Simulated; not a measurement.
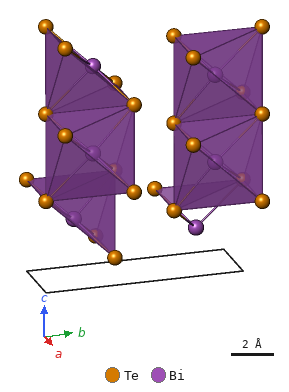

This is the input geometry for a relaxation of a slab of composition Bi2Te3 (cut from the R-3m phase). Style: polyhedral. Shown: the cell of the calculation, outlined in the plane, without the vacuum, slightly off an axis.

The slab is the (1 0 1) face of Bi2Te3.

Computed with DFT PBEsol, scalar-relativistic, plane waves, PAW.

Input file:
```yaml
crystal:
  lattice:
    - [4.3823078114, 0.0, 0.0]
    - [-2.1911539057, 10.1769341258, 0.0]
    - [0.0, 0.0, 25.5066505766]
  atoms:
    - { symbol: Te, position: [0.689944998, 0.379889996, 0.2940409591] }
    - { symbol: Bi, position: [0.4094576813, 0.8189153626, 0.3220813231] }
    - { symbol: Bi, position: [0.1137206328, 0.2274412657, 0.3516462052] }
    - { symbol: Te, position: [0.8332333161, 0.6664666322, 0.3796865691] }
    - { symbol: Te, position: [0.5231783141, 0.0463566282, 0.4106828195] }
    - { symbol: Te, position: [0.2131233121, 0.4262466243, 0.4416790698] }
    - { symbol: Bi, position: [0.9326359954, 0.8652719908, 0.4697194337] }
    - { symbol: Bi, position: [0.6368989469, 0.2737978939, 0.4992843159] }
    - { symbol: Te, position: [0.3564116302, 0.7128232604, 0.5273246798] }
    - { symbol: Te, position: [0.0463566282, 0.0927132565, 0.5583209302] }
    - { symbol: Te, position: [0.7363016262, 0.4726032525, 0.5893171805] }
    - { symbol: Bi, position: [0.4558143095, 0.911628619, 0.6173575444] }
    - { symbol: Bi, position: [0.1600772611, 0.3201545221, 0.6469224266] }
    - { symbol: Te, position: [0.8795899443, 0.7591798887, 0.6749627905] }
    - { symbol: Te, position: [0.5695349423, 0.1390698847, 0.7059590409] }
basis:
  ecutwfc: 420
kpoints:
  mp_grid: { grid: [8, 4, 1] }
hamiltonian:
  xc: pbesol
scf:
  occupations: { method: gaussian, width: 0.05 }
output:
  forces: true
  eigenvalues: true
  write_density: true
  write_potential: true
  elf: true
  volumetric_format: npy
relax:
  adjacent_minimum: "off"
  f_tol: 0.02
  max_steps: 60
efield:
  axis: 3
  dipole_correction: true
  ramp_width: 0.04
```

Launched with:
```bash
dft run input.yaml --threads 8 --pin off --max-ram 15360MiB --backend cpu --events-out ev --progress --plain --runs-dir out
```

**Predict the outcome.**

The atom that moves furthest relative to the structure's centre is Bi13 (0.36 Å at 75° to the normal (−c side)). Largest moves by element: Bi 0.36 Å, Te 0.20 Å. The lattice vectors keep their values. Some distances before and after: Bi2–Te5 3.235 → 2.862 Å, Te10–Bi13 3.235 → 2.947 Å, Te10–Bi12 3.235 → 3.492 Å, Bi3–Te5 3.235 → 3.471 Å. Among the angles between lasting bonds that change: Bi7–Te10–Bi13 180.0° → 169.2°, Te1–Bi3–Te5 175.7° → 166.4°, Te10–Bi13–Te15 85.3° → 94.0°. Over 5 geometry steps the energy falls by 1.022 eV per cell of the calculation. The largest force component goes from 1.5 to 0.014 eV/Å. The run took 7.2 min on 8 threads of Arm Neoverse V1 (shared host), peak memory 6.2 GiB.

History of the run:

| step | E − E(0), meV/atom | largest force component, eV/Å |
| --- | --- | --- |
| 0 | 0.00 | 1.4611 |
| 1 | -52.96 | 0.5152 |
| 2 | -64.82 | 0.2615 |
| 3 | -67.43 | 0.0712 |
| 4 | -67.98 | 0.0365 |
| 5 | -68.11 | 0.0135 |

The structure at the end:

```
CELL_PARAMETERS angstrom
4.38231 0.00000 0.00000
-2.19115 10.17693 0.00000
0.00000 0.00000 25.50665
ATOMIC_POSITIONS crystal
Te 0.68779 0.37552 0.28624
Bi 0.41287 0.82572 0.33484
Bi 0.12617 0.25229 0.34561
Te 0.83086 0.66172 0.38162
Te 0.51950 0.03895 0.40797
Te 0.21778 0.43556 0.43664
Bi 0.92747 0.85487 0.47420
Bi 0.64451 0.28905 0.50154
Te 0.35348 0.70690 0.52888
Te 0.05021 0.10048 0.55458
Te 0.73961 0.47921 0.58643
Bi 0.45236 0.90478 0.62718
Bi 0.14302 0.28610 0.64327
Te 0.87954 0.75915 0.67789
Te 0.57113 0.14226 0.70209
```

After the run, drawn alike:

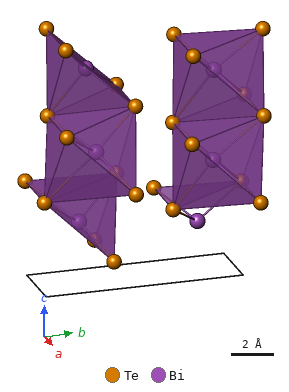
